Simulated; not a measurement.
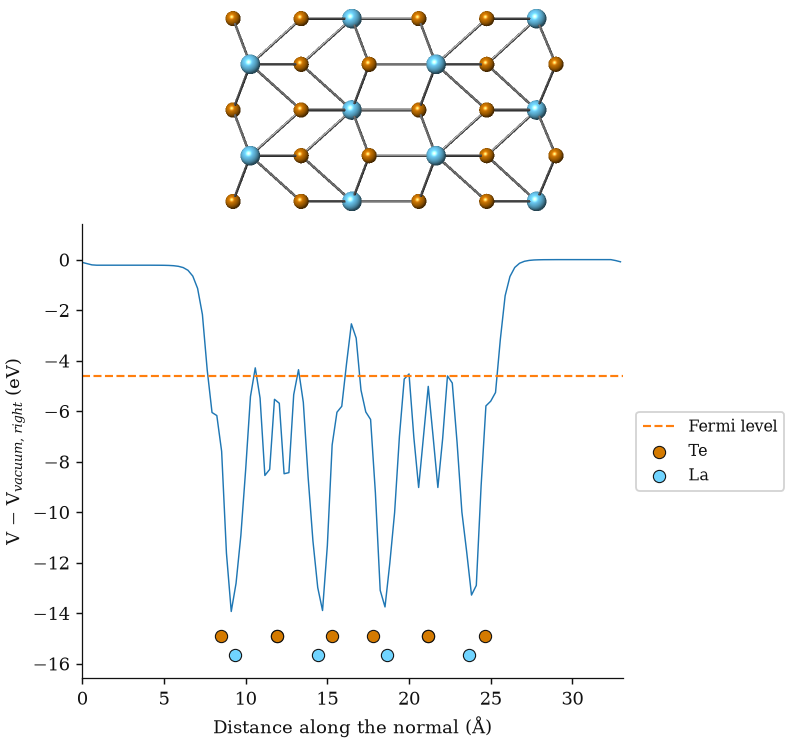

Plane-averaged electrostatic potential energy of an electron across the slab; circles at the bottom mark the heights of the atoms (positions after relaxation). The structure is drawn too.

System: a (001) slab cut from LaTe₂ (P4/nmm), ended by Te planes, 12 atoms in the cell; a = 4.57 Å, b = 4.57 Å, c = 33.09 Å, α = 90.00°, β = 90.00°, γ = 90.00°.

Method: DFT PBE, scalar-relativistic, plane waves, PAW, no spin polarisation, 6×6×1 k mesh, 420 eV cutoff.

**What is the work function?**

The work function is 4.59 eV at the right face and 4.37 eV at the left.

**Do the two faces differ, and what does that say about the slab's dipole?**

The vacuum levels differ by 0.22 eV, so the slab carries a dipole along its normal. Atoms held fixed in the relaxation can make the faces differ, or add to their difference.

Cost: the PBE relaxation behind this (12 atoms in its input) took 95 s (wall time) on 4 threads of Arm Neoverse V1, with a peak memory of 1.9 GiB. The host was shared, so the time is rough. The program was a development build.
